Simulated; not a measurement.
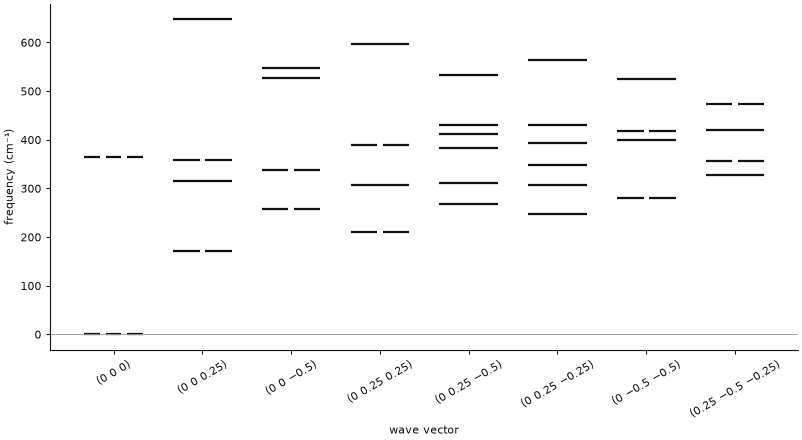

Phonon frequencies at several wave vectors (in fractions of the reciprocal vectors of the given cell) for MgO, space group Fm-3m (No. 225) (cell built by us, not taken from a database). Imaginary frequencies are drawn as negative.

No frequency is imaginary, so the structure is stable to these displacements at the wave vectors computed. The highest mode among the wave vectors computed lies at 647.2 cm⁻¹, at (0 0 0.25) (at the zone centre itself the field of polar modes is left out).

Computed with an electronic-structure code: harmonic phonon frequencies at the irreducible points of a q mesh with atoms at rest in the given cell, q in fractions of the reciprocal cell vectors, no long-range term at q = 0, imaginary frequencies are negative, the first points where there are many; plane waves with PAW datasets. Level: PBE, no spin polarisation.

```csv
setting,value
wave cutoff,420 eV
k mesh,12×12×12
occupations,fixed
pressure,0 GPa
phonon method,linear response
q mesh,4×4×4
```

Structure:
```yaml
crystal:
  lattice:
    - [0.00000, 2.12690, 2.12690]
    - [2.12690, 0.00000, 2.12690]
    - [2.12690, 2.12690, 0.00000]
  atoms:
    - { symbol: Mg, position: [0.50000, 0.50000, 0.50000] }
    - { symbol: O, position: [0.00000, 0.00000, 0.00000] }
```

Input file:
```
crystal:
  lattice:
    - [0.0, 2.1268996276, 2.1268996276]
    - [2.1268996276, 0.0, 2.1268996276]
    - [2.1268996276, 2.1268996276, 0.0]
  atoms:
    - { symbol: Mg, position: [0.5, 0.5, 0.5] }
    - { symbol: O, position: [0.0, 0.0, 0.0] }
basis:
  ecutwfc: 420
kpoints:
  mp_grid: { grid: [12, 12, 12] }
hamiltonian:
  xc: pbe
scf:
  occupations: { method: fixed }
output:
  eigenvalues: true
phonons:
  method: dfpt
  dielectric: true
  rigid_motions: translations
  eigenvectors: true
  qmesh: [4, 4, 4]
  temperatures: { t_max: 1000, t_step: 100 }
  qpath:
    path:
      - [[0.0, 0.0, 0.0], [0.5, 0.0, 0.5], [0.625, 0.25, 0.625]]
      - [[0.375, 0.375, 0.75], [0.0, 0.0, 0.0], [0.5, 0.5, 0.5], [0.5, 0.25, 0.75], [0.5, 0.0, 0.5]]
    npoints: 8
```

Launched with:
```bash
dft run input.yaml --threads 1 --pin off --max-ram 2560MiB --backend cpu --events-out ev --progress --plain --runs-dir out
```

Timing: the PBE phonon run behind this needed 5 min on one thread of Arm Neoverse V2, with a peak memory of 1.2 GiB. The host was shared, so the time is rough. The program was a development build.
